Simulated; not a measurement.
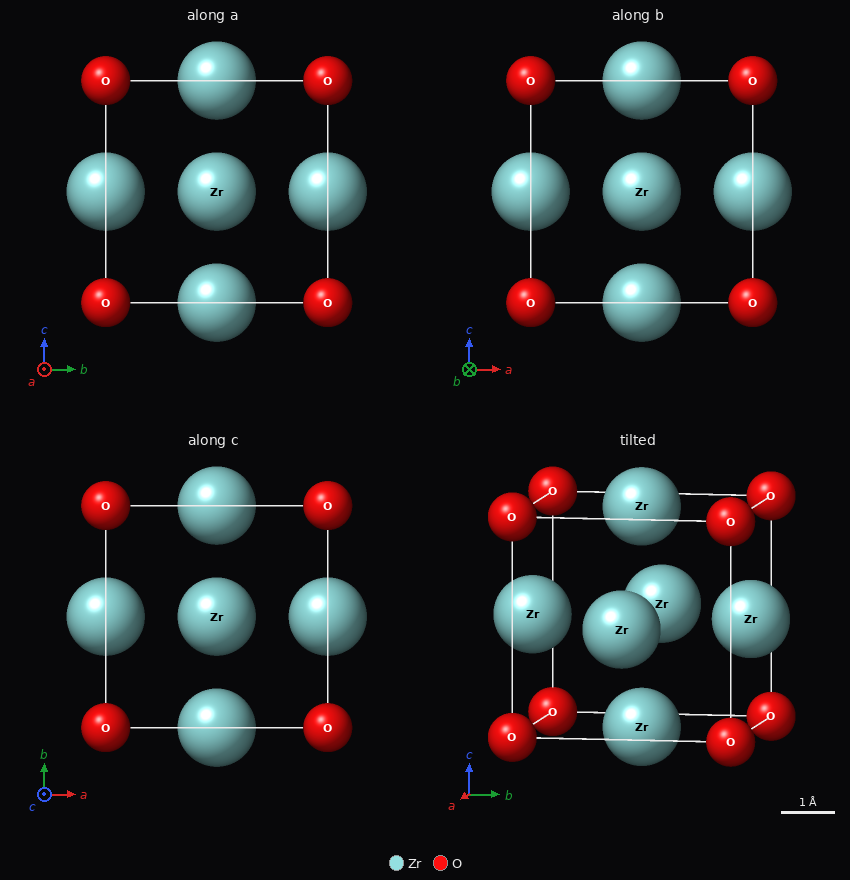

The figure gives a spheres-only picture of the atoms, viewed along the a axis, along the b axis, along the c axis and slightly off an axis. The edges of the conventional unit cell are marked.

Lattice parameters: a = 4.2128 Å, b = 4.2128 Å, c = 4.2128 Å, α = 90.000°, β = 90.000°, γ = 90.000°.

> Reconstruct the structure as a CIF with its space group and independent sites.

```cif
data_structure
_symmetry_space_group_name_H-M 'P m -3 m'
_symmetry_Int_Tables_number 221
_cell_length_a 4.2128
_cell_length_b 4.2128
_cell_length_c 4.2128
_cell_angle_alpha 90.000
_cell_angle_beta 90.000
_cell_angle_gamma 90.000
_cell_volume 74.77
loop_
_atom_site_label
_atom_site_type_symbol
_atom_site_symmetry_multiplicity
_atom_site_Wyckoff_symbol
_atom_site_fract_x
_atom_site_fract_y
_atom_site_fract_z
_atom_site_occupancy
Zr1 Zr 3 c 0.0000 0.5000 0.5000 1
O1 O 1 a 0.0000 0.0000 0.0000 1
```

Source of the structure: a structure type filled with these elements by a generator (whether the compound takes this form wasn't checked). What is shown is the relaxed result from the program, DFT PBE, scalar-relativistic, plane waves, PAW.

The PBE cell relaxation behind this (4 atoms in its input) took 32 s of wall time on one thread of Arm Neoverse V2, with a peak memory of 0.42 GiB. Launch command: `dft run input.yaml --threads 1 --pin off --max-ram 2560MiB --backend cpu --events-out ev --progress --plain --runs-dir out`. The host was shared, so the time is rough. The program was a development build.
